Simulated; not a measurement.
System: BeS (a slab or sheet, periodic in two directions).

Structure:
```xyz
2
Lattice="3.4410 0.0000 0.0000 -1.7205 2.9800 0.0000 0.0000 0.0000 28.0000" Properties=species:S:1:pos:R:3 pbc="T T T"
Be    0.0000    1.9867   14.0000
S     1.7205    0.9933   14.0000
```

Input of one of the runs behind the figure:
```
crystal:
  lattice:
    - [3.5098691113, 0.0, 0.0]
    - [-1.7549345557, 3.0396358143, 0.0]
    - [0.0, 0.0, 28.0]
  atoms:
    - { symbol: Be, position: [0.3333333333, 0.6666666667, 0.5] }
    - { symbol: S, position: [0.6666666667, 0.3333333333, 0.5] }
  periodic: [true, true, false]
basis:
  ecutwfc: 420
kpoints:
  mp_grid: { grid: [9, 9, 1] }
  band_path:
    path:
      - [0, 0, 0]
      - [0.5, 0, 0]
      - [0.333333333333, 0.333333333333, 0]
      - [0, 0, 0]
    npoints: 8
hamiltonian:
  xc: pbe
  dispersion: d3bj
scf:
  occupations: { method: gaussian, width: 0.02 }
output:
  forces: true
  stress: true
  eigenvalues: true
relax:
  adjacent_minimum: "off"
  f_tol: 0.01
  max_steps: 40
```

Calculation: a free-standing sheet under strain in its plane, atoms relaxed at each strain, energy counts from the given unstrained cell, the sheet is isolated along c, plane waves with PAW datasets, Γ-centred k mesh. Level: PBE with D3(BJ), no spin polarisation.

wave cutoff 420 eV; k mesh 9×9×1; occupations Gaussian; smearing width 0.02 eV; boundary isolated; strain kind biaxial.

What does the calculation give for the energy change against strain? The strain takes the values −4, −2, 0, 2, 4, 7 %.

The energy rises on both sides of the starting structure, which is therefore the lowest of these points. The energy change is 128 meV/cell at strain −4 % and 292 meV/cell at 7 %; the lowest computed point is at strain 0 % (0 meV/cell), and no other minimum shows among the points.

```csv
strain (%),energy change (meV/cell)
-4,128
-2,30
0,0
2,27
4,103
7,292
```

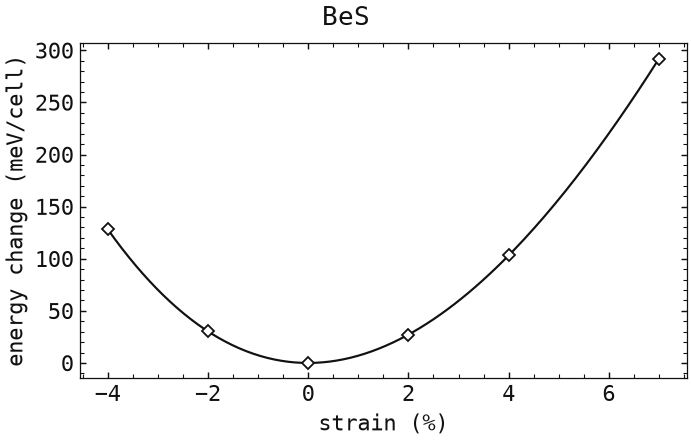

Keep in mind: odd k mesh can miss points on the zone edge; structure snapped to symmetry.

Wall times with 2 atoms in the input: PBE+D3(BJ) relaxation (5 runs), 7.9 to 11 s each; PBE+D3(BJ) cell relaxation, 12 s. They ran on one thread (processor not recorded). Each time covers all that its run computed. The program was a development build.
